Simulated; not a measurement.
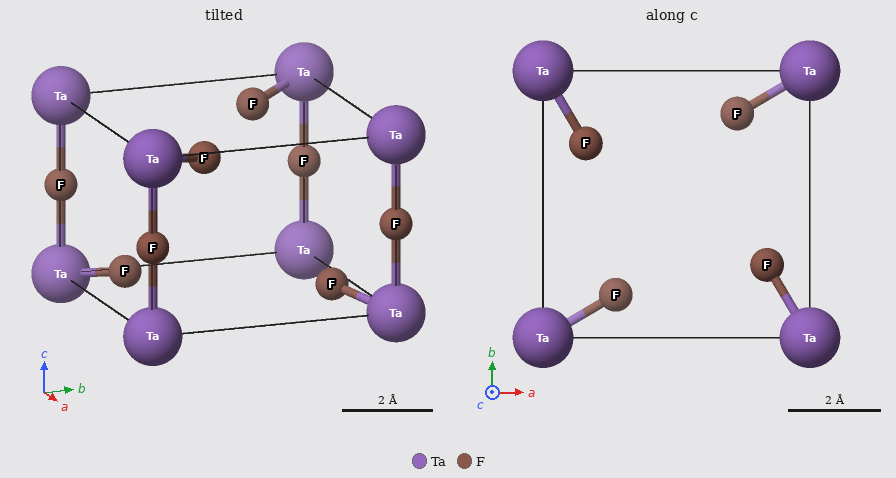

We look at a ball-and-stick model of the crystal slightly off an axis and along the c axis. The conventional unit cell is drawn as a box.

TaF5, space group P-4 (No. 81), a = 5.818 Å, b = 5.818 Å, c = 4.122 Å, α = 90.00°, β = 90.00°, γ = 90.00°. Its origin is a structure type filled with these elements by a generator (whether the compound takes this form wasn't checked). Earlier steps of the study, as a rule a relaxation of our own, may have changed the cell and positions, so they can lie some per cent off the listed ones. A calculation with the program used it as input.

This one geometry was computed with an electronic-structure code (DFT, plane waves, PAW) at three levels of theory: r2SCAN, LDA and PBE.

**Which level gives the highest pressure at this volume, and what does that say about its equilibrium volume?**

Highest: PBE (0.0 GPa), which points to the largest equilibrium volume. Lowest, with the smallest volume: LDA (-4.0 GPa). Levels within 0.5 GPa of each other can't be told apart.

**How does the band gap change with the level of theory?**

LDA: a gap of 5.72 eV, indirect; PBE: a gap of 5.85 eV, indirect; r2SCAN: a gap of 6.36 eV, indirect.

**Collect the results in a table.**

| level | cutoff (eV) | k-mesh of the run's cell | gap (eV) | pressure (GPa) |
| --- | --- | --- | --- | --- |
| r2SCAN | 500 | 4×4×6 | 6.36 | -2.3 |
| LDA | 420 | 4×4×6 | 5.72 | -4.0 |
| PBE | 420 | 4×4×6 | 5.85 | 0.0 |

Gaps are taken on the k-mesh, the band path or extra points of each run.

Wall-clock times with 6 atoms in the input: LDA single point, 35 s; PBE single point, 44 s; r2SCAN single point, 53 s. They ran on 4 threads of Intel Xeon Platinum 8259CL (Skylake/Cascade Lake). Launch command: `dft run input.yaml --threads 4 --pin off --max-ram 8192MiB --backend cpu --events-out ev --progress --plain --runs-dir out`. This isn't a like-for-like benchmark. The hosts were shared, and the program was a development build.
